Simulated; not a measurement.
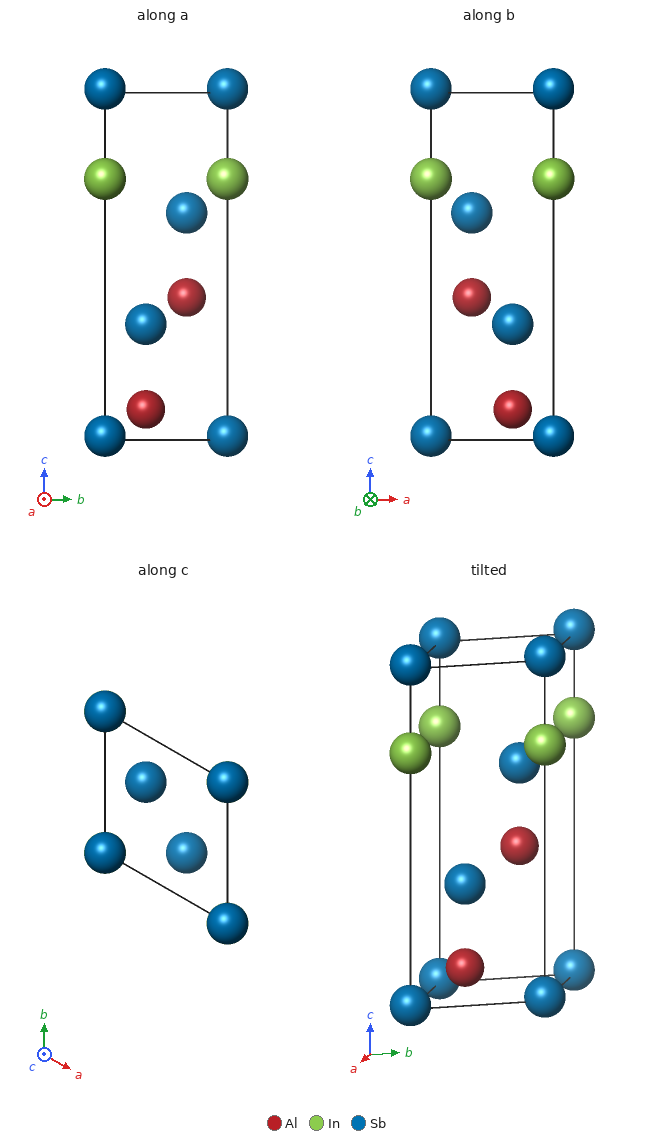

Drawn in the spheres-only manner and seen along the a axis, along the b axis, along the c axis and slightly off an axis. The edges of the conventional unit cell are marked.

Lattice parameters: a = 4.448 Å, b = 4.448 Å, c = 10.916 Å, α = 90.00°, β = 90.00°, γ = 120.00°.

Give the structure in the form of a table of Wyckoff sites, with free fractional coordinates to two decimals.

Space group P3m1 (No. 156).
| atom | site | x | y | z |
| --- | --- | --- | --- | --- |
| Al | 1b | 0.3333 | 0.6667 | 0.41 |
| Al | 1c | 0.6667 | 0.3333 | 0.09 |
| In | 1a | 0.00 | 0.00 | 0.75 |
| Sb | 1a | 0.00 | 0.00 | 0.01 |
| Sb | 1b | 0.3333 | 0.6667 | 0.65 |
| Sb | 1c | 0.6667 | 0.3333 | 0.3334 |

Origin of the cell: a structure type filled with these elements by a generator (whether the compound takes this form wasn't checked). It was relaxed at fixed volume with DFT PBE, scalar-relativistic, plane waves, PAW.

Time and hardware: the PBE fixed-volume relaxation behind this (6 atoms in its input) took 50 s (wall time) on 4 threads of Arm Neoverse V2, with a peak memory of 0.75 GiB. The host was shared with other jobs. The program was a development build.
